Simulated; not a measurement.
Molecular dynamics of Na (part 3 of 3)

Continued. System: Na (16 atoms in the cell). Method: DFT PBE, scalar-relativistic, plane waves, PAW, no spin polarisation; cutoff 420 eV, 1×1×1 k-mesh, Fermi–Dirac smearing of 0.1 eV. The structure was built on a prototype by a generator; it need not be a known phase. It belongs to a series of runs on one base structure; here: dynamics from the start.

Geometry of the input (Å; fractional positions):
```
8.7331  0.0000  0.0000
0.0000  8.7331  0.0000
0.0000  0.0000  8.7331
Na 0.0000  0.0000  0.0000
Na 0.5000  0.0000  0.0000
Na 0.0000  0.5000  0.0000
Na 0.0000  0.0000  0.5000
Na 0.2500  0.2500  0.2500
Na 0.5000  0.5000  0.0000
Na 0.5000  0.0000  0.5000
Na 0.7500  0.2500  0.2500
Na 0.0000  0.5000  0.5000
Na 0.2500  0.7500  0.2500
Na 0.2500  0.2500  0.7500
Na 0.5000  0.5000  0.5000
Na 0.7500  0.7500  0.2500
Na 0.7500  0.2500  0.7500
Na 0.2500  0.7500  0.7500
Na 0.7500  0.7500  0.7500
```

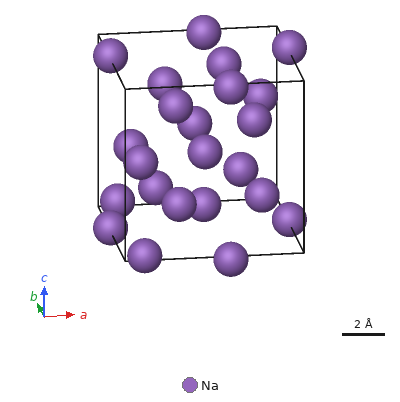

*The geometry at step 145 of the log (spheres-only view of the cell of the calculation, seen at an oblique angle).*

## Trajectory as extended XYZ, continued
```
16
Lattice="8.7331 0.0000 0.0000 0.0000 8.7331 0.0000 0.0000 0.0000 8.7331" Properties=species:S:1:pos:R:3:forces:R:3 step=65 time_fs=130.0 energy=-23779.96503 temperature=804.2
Na    0.6978   -0.3457   -0.0129   -0.1688   0.0261  -0.1422
Na    4.3012   -0.0574   -0.0073    0.2380  -0.1284  -0.1255
Na    0.4722    4.3560   -0.1792   -0.3322   0.0910   0.1400
Na    0.3687    0.1090    4.4571    0.1140  -0.1360   0.0089
Na    2.5338    1.9195    1.6546   -0.2135   0.2475   0.1982
Na    4.8430    4.3000    0.5621    0.0839  -0.0936  -0.2216
Na    3.6961   -0.0155    4.1066    0.2091  -0.1221   0.1658
Na    6.5534    1.2385    2.7468    0.0139   0.2292  -0.2325
Na   -0.1617    4.1350    4.3358    0.2954  -0.0607  -0.2718
Na    2.2318    6.1137    2.0614    0.0497   0.0605   0.1498
Na    2.3283    2.6765    6.8715    0.1810  -0.3376  -0.2441
Na    4.4435    3.8333    3.9614    0.0387   0.1020   0.1370
Na    6.8933    6.6777    2.0778    0.0182  -0.0935   0.0593
Na    6.9157    2.0943    6.2117   -0.1835  -0.0710   0.2818
Na    3.1980    6.0243    6.6410   -0.1310   0.1134  -0.0758
Na    7.0186    6.2644    6.0738   -0.2129   0.1729   0.1726
16
Lattice="8.7331 0.0000 0.0000 0.0000 8.7331 0.0000 0.0000 0.0000 8.7331" Properties=species:S:1:pos:R:3:forces:R:3 step=81 time_fs=162.0 energy=-23779.72885 temperature=777.6
Na    0.6996   -0.4736    0.1608   -0.1304   0.0722  -0.1880
Na    4.5174    0.0928   -0.2579    0.1385  -0.1803  -0.0611
Na    0.3698    4.3749    0.0370   -0.2966   0.0322  -0.0032
Na    0.4378    0.1389    4.7101    0.0079   0.0193  -0.0743
Na    2.5811    2.0379    1.4203   -0.1531   0.0133   0.4493
Na    4.9461    4.0402    0.4173    0.1165   0.0020  -0.1552
Na    3.5562   -0.4713    4.2967    0.3598   0.1260   0.0063
Na    6.5744    1.4780    2.9375    0.0756  -0.1914  -0.3391
Na   -0.0341    3.8951    4.3550    0.3059   0.0613  -0.2607
Na    2.3100    6.0621    2.0699    0.1063  -0.0544   0.0934
Na    2.2577    2.7279    6.9475    0.1219  -0.3934  -0.3091
Na    4.5914    3.7099    3.9300   -0.1635   0.2584   0.1536
Na    6.9210    6.3556    1.9744   -0.0283   0.1064   0.1456
Na    6.7559    2.2356    6.2310   -0.1082  -0.1137   0.3461
Na    3.2211    5.7814    6.7158   -0.0791   0.2096  -0.0137
Na    7.2731    6.4087    5.8436   -0.2732   0.0324   0.2101
16
Lattice="8.7331 0.0000 0.0000 0.0000 8.7331 0.0000 0.0000 0.0000 8.7331" Properties=species:S:1:pos:R:3:forces:R:3 step=97 time_fs=194.0 energy=-23779.68067 temperature=744.8
Na    0.7054   -0.5363    0.1538   -0.1425   0.1030  -0.1586
Na    4.6613    0.1494   -0.5321    0.0550  -0.2061   0.0277
Na   -0.0628    4.2809    0.0839    0.0312  -0.0636  -0.0647
Na    0.4901    0.1221    4.8982    0.0987   0.1266  -0.1283
Na    2.7319    2.1649    1.3804   -0.2503  -0.1612   0.4841
Na    4.9802    3.8323    0.1456    0.1317   0.1492  -0.0331
Na    3.7167   -0.9108    4.4955    0.2927   0.3160  -0.1714
Na    6.5320    1.3686    2.8851    0.0720  -0.1036  -0.2096
Na    0.2138    3.7979    4.3535    0.1712   0.0258  -0.2092
Na    2.3043    6.0364    2.0260    0.0696  -0.1301   0.0180
Na    2.2148    2.5679    7.0507    0.0320  -0.1789  -0.3357
Na    4.4527    3.7044    3.9465   -0.0751   0.1976   0.1184
Na    6.6779    6.1529    1.8858   -0.0372   0.1992   0.2054
Na    6.6061    2.3967    6.3250    0.0611  -0.1103   0.0533
Na    3.1535    5.7982    6.6828   -0.1890  -0.0659   0.2045
Na    7.5061    6.4108    5.8102   -0.3212  -0.0977   0.1992
16
Lattice="8.7331 0.0000 0.0000 0.0000 8.7331 0.0000 0.0000 0.0000 8.7331" Properties=species:S:1:pos:R:3:forces:R:3 step=113 time_fs=226.0 energy=-23779.57745 temperature=735.6
Na    0.8059   -0.4455    0.1250   -0.1447   0.0696  -0.1126
Na    4.7350    0.2790   -0.5506    0.0766  -0.2931   0.0554
Na   -0.1991    4.3466    0.0022    0.2169  -0.1407   0.0083
Na    0.6255    0.2143    4.8721    0.0548   0.0157  -0.0964
Na    2.8418    2.3262    1.5363   -0.3882  -0.3016   0.2196
Na    4.9827    3.8300   -0.0474    0.1128   0.2770   0.1522
Na    3.9789   -1.0322    4.5903    0.2341   0.2787  -0.1743
Na    6.5292    1.0955    2.8214    0.0378   0.0774  -0.0998
Na    0.3125    3.8396    4.3111    0.1856  -0.1096  -0.2293
Na    2.2696    6.0071    2.0582    0.0295  -0.0317  -0.0046
Na    2.4101    2.4050    7.1242   -0.1462  -0.0575  -0.3839
Na    4.2215    3.7425    3.8074    0.1979   0.1658   0.3443
Na    6.6233    6.2346    1.8703   -0.0359   0.1279   0.1838
Na    6.5894    2.6509    6.3271    0.0835  -0.2026  -0.1808
Na    2.9772    5.7387    6.6716   -0.2266  -0.0286   0.1847
Na    7.7437    6.2008    5.9056   -0.2881   0.1533   0.1334
16
Lattice="8.7331 0.0000 0.0000 0.0000 8.7331 0.0000 0.0000 0.0000 8.7331" Properties=species:S:1:pos:R:3:forces:R:3 step=129 time_fs=258.0 energy=-23779.58285 temperature=687.4
Na    0.9058   -0.2315    0.1701   -0.1467  -0.0630  -0.0488
Na    4.9918   -0.0434   -0.4426   -0.0237  -0.1077   0.0398
Na   -0.1362    4.6445    0.0664    0.1942  -0.3172   0.1481
Na    0.8579    0.3658    4.8499   -0.0200  -0.1498  -0.0585
Na    2.9610    2.2717    1.7786   -0.2629  -0.2722  -0.0488
Na    5.1488    3.8850   -0.2017   -0.0022   0.2367   0.3929
Na    4.1919   -1.0466    4.5734    0.1069   0.1304  -0.0039
Na    6.7358    0.9202    2.7758    0.0199   0.2863  -0.0465
Na    0.5332    3.9062    4.4223    0.1747  -0.1975  -0.2599
Na    2.3000    5.8444    2.0945    0.0987   0.1224  -0.0137
Na    2.6122    2.3234    7.1192   -0.0775  -0.0720  -0.2099
Na    4.4303    3.7567    3.8924    0.1876   0.2203   0.3282
Na    6.6630    6.4678    2.1210    0.0174  -0.1445   0.0691
Na    6.5976    2.6381    6.2851    0.2049  -0.3459  -0.1982
Na    2.8546    5.6481    6.9281   -0.1235   0.1828  -0.0514
Na    7.7730    5.8680    6.1204   -0.3477   0.4911  -0.0386
16
Lattice="8.7331 0.0000 0.0000 0.0000 8.7331 0.0000 0.0000 0.0000 8.7331" Properties=species:S:1:pos:R:3:forces:R:3 step=145 time_fs=290.0 energy=-23779.53310 temperature=939.5
Na    0.9164   -0.2231    0.3098   -0.1175  -0.0414  -0.0802
Na    5.1592   -0.0172   -0.1421   -0.0767  -0.1086  -0.0972
Na    0.0240    4.8784    0.1433   -0.0941  -0.3873  -0.0286
Na    0.8028    0.3151    4.8810    0.0327  -0.1663  -0.0463
Na    2.9603    2.1431    2.0646   -0.1426  -0.2082  -0.2007
Na    5.4352    4.0558   -0.2739   -0.1737   0.0300   0.3457
Na    4.5459   -1.1351    4.3599   -0.2024   0.1603   0.2122
Na    6.8448    1.0692    2.6838    0.0654   0.3341  -0.0251
Na    0.8886    4.0696    4.4908   -0.0187  -0.1394  -0.1084
Na    2.3336    5.6111    1.8352    0.4169   0.2215   0.2218
Na    2.7950    2.1903    7.0385   -0.0264  -0.0133  -0.0179
Na    4.4545    3.6670    4.1735    0.0964   0.3370   0.1164
Na    6.6416    6.5768    2.2498    0.1942  -0.2839  -0.0519
Na    6.6969    2.5674    6.0356    0.2543  -0.3863   0.0407
Na    2.7973    5.6967    7.0503    0.0202   0.2279  -0.1588
Na    7.4918    5.7784    6.1788   -0.2279   0.4238  -0.1216
16
Lattice="8.7331 0.0000 0.0000 0.0000 8.7331 0.0000 0.0000 0.0000 8.7331" Properties=species:S:1:pos:R:3:forces:R:3 step=162 time_fs=324.0 energy=-23779.55058 temperature=673.3
Na    0.9601   -0.2737    0.5552   -0.1281   0.0231  -0.1807
Na    5.2042   -0.1475    0.0419   -0.0590  -0.1295  -0.1494
Na    0.0894    4.8541    0.1681   -0.2964  -0.4335  -0.2738
Na    0.9329    0.2006    4.8119   -0.0025  -0.1362  -0.0178
Na    3.1687    1.8255    2.2066   -0.0278   0.0133  -0.0820
Na    5.5469    4.1588   -0.1279   -0.2678  -0.0892   0.2256
Na    4.7915   -0.9884    4.5428   -0.2198   0.1736   0.0777
Na    6.9693    1.3764    2.5534    0.0571   0.1975   0.0249
Na    1.0868    4.0822    4.2367   -0.4037  -0.1575   0.1777
Na    2.1871    5.5701    1.7935    0.7706   0.2662   0.2865
Na    2.9413    2.1920    7.0719   -0.1533  -0.1582   0.1540
Na    4.2275    3.7036    4.6292    0.3620   0.2491  -0.1939
Na    6.8269    6.4682    2.3678    0.1346  -0.1137   0.0484
Na    6.9519    2.4896    6.0359    0.1686  -0.2608   0.0924
Na    2.7142    5.6765    6.9730    0.0435   0.2942  -0.0574
Na    7.1973    5.8447    6.2471    0.0220   0.2615  -0.1322
16
Lattice="8.7331 0.0000 0.0000 0.0000 8.7331 0.0000 0.0000 0.0000 8.7331" Properties=species:S:1:pos:R:3:forces:R:3 step=178 time_fs=356.0 energy=-23779.77484 temperature=738.2
Na    1.0633   -0.2152    0.5413   -0.1872  -0.0509  -0.1590
Na    5.2564   -0.3242    0.0874   -0.0849  -0.0461  -0.1920
Na   -0.0316    4.5213   -0.0702    0.1598  -0.2145   0.1625
Na    1.0210    0.2679    4.9478   -0.0486  -0.1846  -0.0962
Na    3.3482    1.5786    2.3065   -0.0310   0.1036   0.0315
Na    5.4586    4.0970   -0.0113   -0.3092  -0.0513   0.1135
Na    5.0433   -1.0891    4.7379   -0.3624   0.3483  -0.0168
Na    7.0271    1.5220    2.4925    0.0580   0.1040   0.0577
Na    0.9372    4.0756    4.2240   -0.3205  -0.1738   0.1651
Na    2.3591    5.6304    1.9626    0.3571   0.1698  -0.0184
Na    2.9299    2.1394    7.0533   -0.1235  -0.1699   0.2671
Na    4.1465    3.8104    4.8639    0.4268   0.1806  -0.3051
Na    6.7211    6.3824    2.3194    0.2322  -0.1218   0.0354
Na    7.1316    2.3866    6.3256    0.0194  -0.2034  -0.0215
Na    2.5662    5.7619    7.0304    0.0681   0.2561  -0.0286
Na    7.1062    5.9679    6.2895    0.1459   0.0537   0.0047
16
Lattice="8.7331 0.0000 0.0000 0.0000 8.7331 0.0000 0.0000 0.0000 8.7331" Properties=species:S:1:pos:R:3:forces:R:3 step=194 time_fs=388.0 energy=-23779.73529 temperature=723.6
Na    1.2201    0.0111    0.4978   -0.2842  -0.1678  -0.0369
Na    5.3752   -0.4417   -0.0342   -0.1153   0.0369  -0.1163
Na    0.0165    4.0676   -0.1860    0.2035   0.0386   0.3128
Na    0.8219    0.3967    5.0485   -0.0424  -0.2904  -0.2076
Na    3.5930    1.4689    2.3711   -0.0796   0.0730   0.0590
Na    5.2647    3.9073   -0.2792   -0.2015   0.1417   0.2584
Na    5.1353   -1.0327    5.0398   -0.4712   0.4575  -0.1367
Na    7.1075    1.6100    2.3439    0.0537   0.0783   0.0706
Na    0.8324    4.0690    4.3595   -0.1604  -0.1670   0.1475
Na    2.2516    5.6039    2.0279    0.2593   0.1575  -0.0754
Na    2.7314    1.9126    7.1099    0.1514   0.1328   0.0034
Na    4.3995    3.9016    4.8198    0.1632   0.0750  -0.0929
Na    6.6622    6.4530    2.4722    0.2108  -0.1757  -0.0635
Na    7.2522    2.3437    6.5620   -0.1049  -0.3556  -0.2451
Na    2.4693    5.8960    7.0857    0.0686   0.1457  -0.0721
Na    7.1924    6.1225    6.2731    0.3489  -0.1803   0.1946
16
Lattice="8.7331 0.0000 0.0000 0.0000 8.7331 0.0000 0.0000 0.0000 8.7331" Properties=species:S:1:pos:R:3:forces:R:3 step=210 time_fs=420.0 energy=-23779.40973 temperature=720.5
Na    1.3698    0.2784    0.4184   -0.3766  -0.3701   0.1913
Na    5.4161   -0.3502   -0.1672   -0.0575   0.0390  -0.0573
Na    0.1834    3.7584   -0.1148    0.0200   0.0915   0.1620
Na    0.5304    0.4295    5.0620    0.1121  -0.3882  -0.3068
Na    3.8035    1.5259    2.2914   -0.1360   0.0530   0.1173
Na    4.9846    3.7763   -0.4657    0.0428   0.1586   0.2651
Na    4.9517   -0.9570    5.2000   -0.2363   0.2294  -0.1477
Na    7.1717    1.8538    2.2598    0.0501   0.0282   0.0742
Na    0.8520    4.2647    4.3016   -0.2718  -0.4661   0.4359
Na    2.1007    5.3448    2.1464    0.4404   0.3623  -0.4568
Na    2.6029    1.7994    7.0262    0.3123   0.2550  -0.3010
Na    4.6097    3.9252    4.7688    0.0298   0.0686  -0.0922
Na    6.7906    6.6971    2.4482    0.1511  -0.1348   0.0091
Na    7.2763    2.2510    6.4562   -0.2117  -0.1051  -0.0571
Na    2.3170    5.8392    7.0544    0.0844   0.1814  -0.0457
Na    7.4146    5.9666    6.1044    0.0468  -0.0027   0.2099
```

Run time: the PBE dynamics run behind this (16 atoms in its input) took 10 min on one thread of Arm Neoverse V2. Launch command: `dft run input.yaml --threads 1 --pin off --max-ram 3072MiB --backend cpu --events-out ev --progress --plain --runs-dir out`. The host was shared, and the program was a development build.
